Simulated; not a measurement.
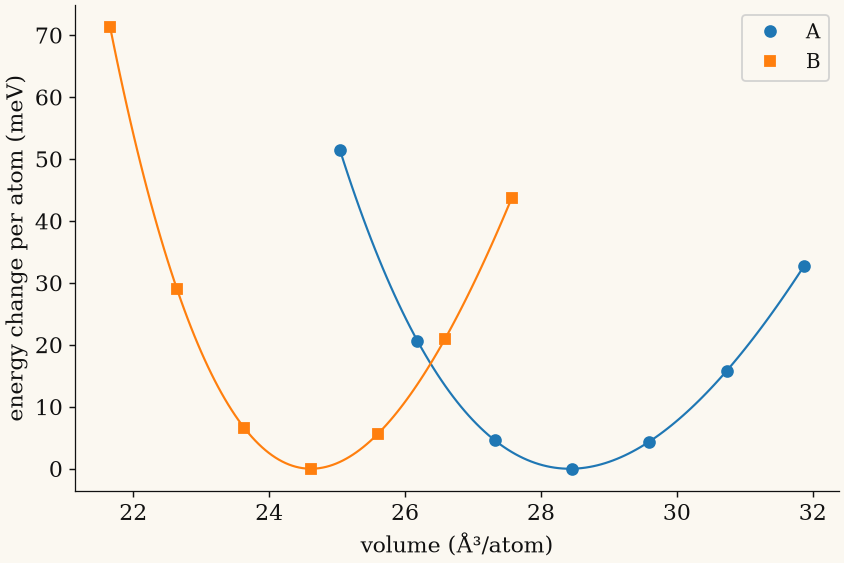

The figure compares two calculations of the energy against volume, each curve from its own zero. The first is for In, space group C2/m (No. 12).

The cell holds 1 atom.

Calculation: plane-wave DFT, scalar-relativistic PAW made under PBE with cores redone for the functional, no dispersion; the given relaxed cell is scaled uniformly, energy at zero smearing counts from the unscaled cell, pressure at the given Fermi-Dirac smearing is positive in compression. Level: LDA, no spin polarisation.

```tsv
setting	value
wave cutoff	420 eV
smearing width	0.1 eV
k mesh	19×19×23
```

In the second, the level changes from LDA to revPBE, each curve being scaled from that level's own relaxed cell. The second calculation uses k mesh 18×18×22.

Question: Which of A and B is the second calculation, and what did the change do?

Answer: A. The equilibrium volume rises from 24.62 to 28.42 Å³/atom (+15 %) and the bulk modulus falls from 49.7 to 31.7 GPa (−36 %). As usual, the local density approximation binds more tightly than this gradient-corrected functional.

V0 and the bulk modulus come from third-order Birch–Murnaghan fits.

Cost: 14 timed runs behind this took 3.7 to 7 s of wall time each (median 5.2 s), on 4 threads (processor not recorded). The program was a development build.
